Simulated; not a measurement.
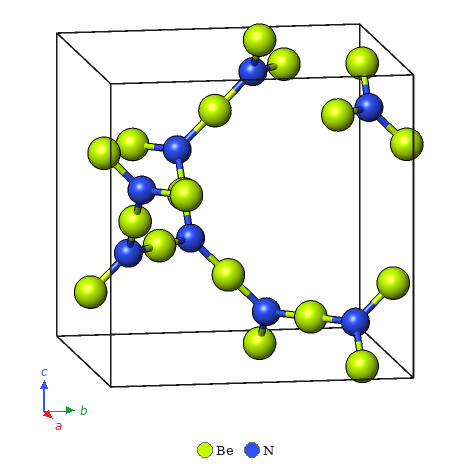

Structure drawing (ball-and-stick), viewed slightly off an axis. The frame is the conventional unit cell; atoms at its boundary are shown with their periodic copies. Cell: a = 8.60 Å, b = 8.60 Å, c = 8.60 Å, α = 90.00°, β = 90.00°, γ = 90.00°.

Its origin is a structure type filled with these elements by a generator (whether the compound takes this form wasn't checked). Earlier steps of the study may have refined or changed the cell and positions. It was run through an electronic-structure code as a DFT input.

Question: Give a description of the structure.

Answer: The structure is one of Be3N2. The lattice is body-centred cubic and the space group I4_132 (No. 214). The cell has 20 atoms, namely 12 Be, 8 N. Each Be atom has two N in a linear arrangement at about 1.5 Å around it. Each N has three Be in a trigonal planar arrangement at about 1.5 Å. The bonds build a three-dimensional framework.

Run with DFT PBE, scalar-relativistic, plane waves, PAW and these settings: E_cut = 420 eV, k-points about 0.26 Å⁻¹ apart, Gaussian smearing of 0.02 eV, no spin polarisation.

Question: Does it come out as a metal, or with a gap?

Answer: An insulator at this level, with a gap of 3.37 eV, direct.

Question: Predict the Bader charges.

Answer: Be +1.68 e; N -2.52 e.

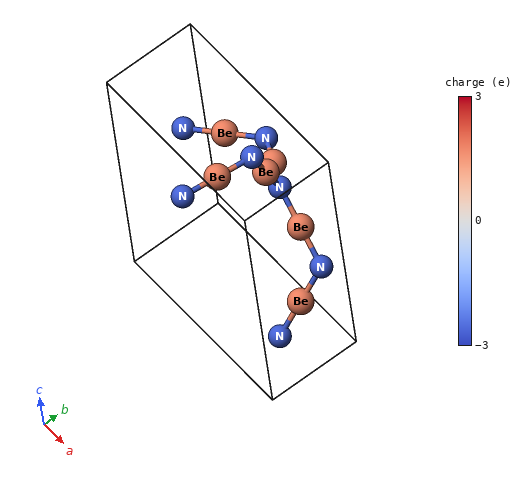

The atoms coloured by those charges. The run's cell of 10 atoms is drawn, so axes and origin can differ from the first picture.

Question: Is the structure relaxed at this level of theory?

Answer: Yes. All forces vanish to within 0.01 eV/Å. The pressure is 0.0 GPa, close to zero.

Time and hardware: the PBE single point behind this (10 atoms in its input) needed 3.5 min (wall time) on one thread of Arm Neoverse V2, with a peak memory of 0.79 GiB. Command: `dft run input.yaml --threads 1 --pin off --max-ram 2560MiB --backend cpu --events-out ev --progress --plain --runs-dir out`. The host was shared with other jobs. The program was a development build.
